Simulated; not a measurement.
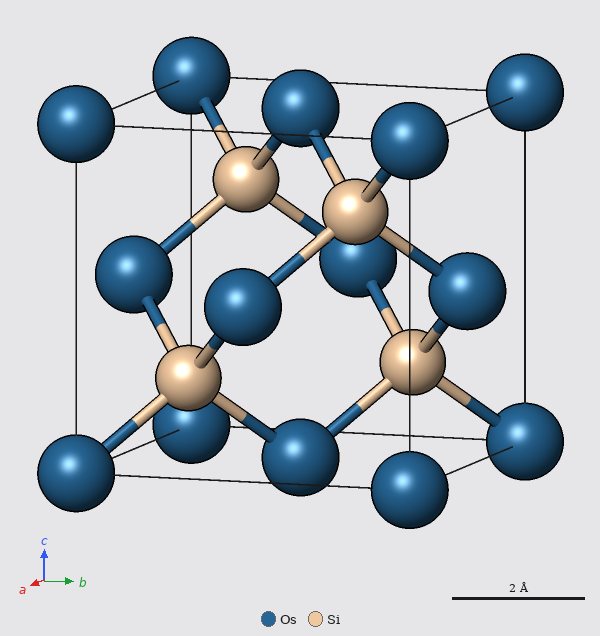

This is crystalline SiOs (a generated structure, set up in F-43m). Style: ball-and-stick. Shown: the conventional cell (4 times the calculation's cell), slightly off an axis. Lengths and directions refer to the drawn axes.

Theory: DFT, PBE, PAW with the program's default frozen-core files, scalar-relativistic. Set-up: plane-wave cutoff 420 eV; k-point mesh 11 × 11 × 11; occupations fermi dirac; smearing width 0.03 eV; no spin polarisation.

The variant: The cell is strained by −2.0 % along b and +1.0 % across it (volume 0.0 %), the atoms keeping their fractional coordinates. No relaxation follows.

Input
```yaml
crystal:
  lattice:
    - [0.0, 2.7150086139, 2.6339669745]
    - [2.7150086139, 0.0, 2.6339669745]
    - [2.7150086139, 2.7150086139, 0.0]
  atoms:
    - { symbol: Os, position: [0.0, 0.0, 0.0] }
    - { symbol: Si, position: [0.25, 0.25, 0.25] }
kpoints:
  mp_grid: { grid: [11, 11, 11] }
scf:
  occupations: { method: fermi_dirac, width: 0.03 }
hamiltonian:
  xc: pbe
  pseudopotentials: { kind: paw }
output:
  forces: true
  stress: true
  eigenvalues: true
  efg: { contact_densities: true }
```

Q: What is the effect?

A: The energy changes by less than 1 meV per atom. The pressure goes from 0.0 to −0.1 GPa. The principal stresses (compression positive) are 0.1 GPa along b and −0.2 GPa across it. All forces vanish by symmetry. The space group (tolerance 0.01 Å) goes from F-43m (No. 216) to I-4m2 (No. 119).

Drawn alike, the variant:

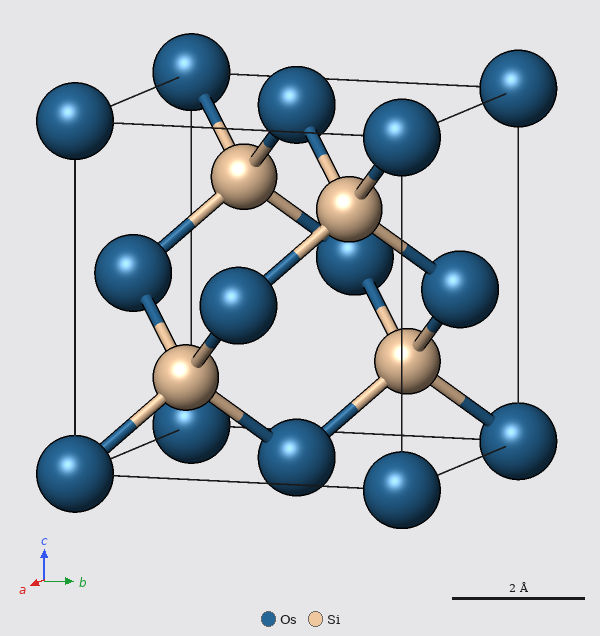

Time and hardware: of two timed runs behind this (inputs of 2 atoms), the shorter needed 6.4 s of wall time and the longer 14 s, on one thread (processor not recorded). The program was a development build.
